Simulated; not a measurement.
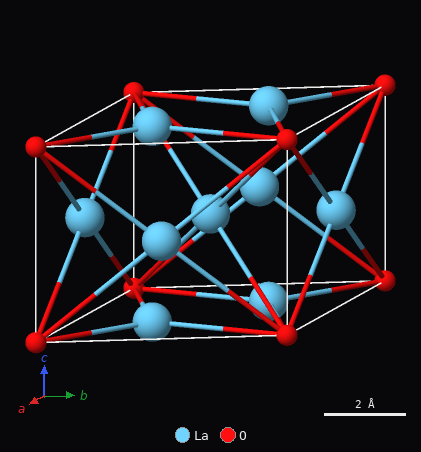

Solid La5O (a generated structure, set up in P6/mmm) (coarse preliminary run), before the relaxation. A ball-and-stick model of the cell of the calculation, seen slightly off an axis.

Computed with DFT PBE, scalar-relativistic, plane waves, PAW.

Input file:
```yaml
crystal:
  lattice:
    - [6.31051994, 0.0, 0.0]
    - [-3.15525997, 5.46507057, 0.0]
    - [0.0, 0.0, 5.01466577]
  atoms:
    - { symbol: La, position: [0.33333333, 0.66666667, 0.0] }
    - { symbol: La, position: [0.66666667, 0.33333333, 0.0] }
    - { symbol: La, position: [0.5, 0.0, 0.5] }
    - { symbol: La, position: [0.5, 0.5, 0.5] }
    - { symbol: La, position: [0.0, 0.5, 0.5] }
    - { symbol: O, position: [0.0, 0.0, 0.0] }
basis:
  ecutwfc: 420
kpoints:
  mp_grid: { grid: [3, 3, 4] }
hamiltonian:
  xc: pbe
scf:
  occupations: { method: gaussian, width: 0.1 }
  lower_state_search: "off"
output:
  forces: true
  stress: true
  eigenvalues: true
relax:
  adjacent_minimum: "off"
  f_tol: 0.04
  max_steps: 70
  cell: { stress_tol: 0.4 }
```

Run as
```bash
dft run input.yaml --threads 1 --pin off --max-ram 2560MiB --backend cpu --events-out ev --progress --plain --runs-dir out
```

### Predict the outcome.

No atom moves by more than 0.005 Å relative to the cell. Cell: a = b 6.311 → 5.993 Å (−5.0 %), c 5.015 → 6.338 Å (+26.4 %). Volume +14.0 %. Some distances before and after: La1–La3 3.099 → 3.611 Å, La3–O6 4.030 → 4.361 Å, La1–O6 3.643 → 3.460 Å, La1–La2 3.643 → 3.460 Å. The space group stays P6/mmm (No. 191). Over 6 accepted moves (8 points after the start) the energy falls by 224 meV per atom. All forces vanish by symmetry, so only the cell relaxes. Pressure: 5.13 GPa at the start and 0.10 GPa at the end. The SCF was repeated twice at an unchanged geometry on a basis and grid sized afresh for the cell, which shifted the energy by 21.0 meV per atom at most. Cost: 120 s on 1 thread of Intel(R) Xeon(R) Processor @ 2.50GHz (Skylake/Cascade Lake), with other jobs on the host, peak memory 0.49 GiB.

Final geometry:

```xyz
6
Lattice="5.9928 0.0000 0.0000 -2.9964 5.1899 0.0000 0.0000 0.0000 6.3382" Properties=species:S:1:pos:R:3 pbc="T T T"
La    0.0000    3.4600    0.0000
La    2.9964    1.7300    0.0000
La    0.0000    5.1899    3.1691
La    1.4982    2.5950    3.1691
La    4.4946    2.5950    3.1691
O     2.9964    5.1899    0.0000
```

After the run, drawn alike:

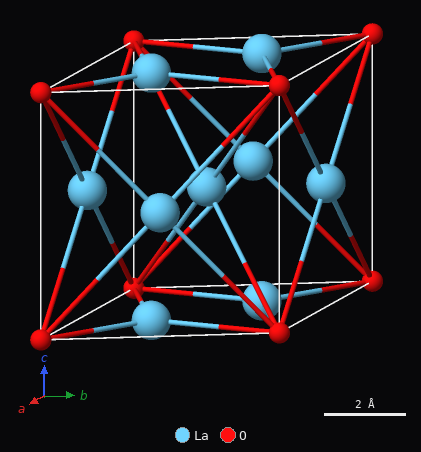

Limits of the set-up: without a dispersion correction the spacing of layers or molecules that only dispersion holds together is unreliable.
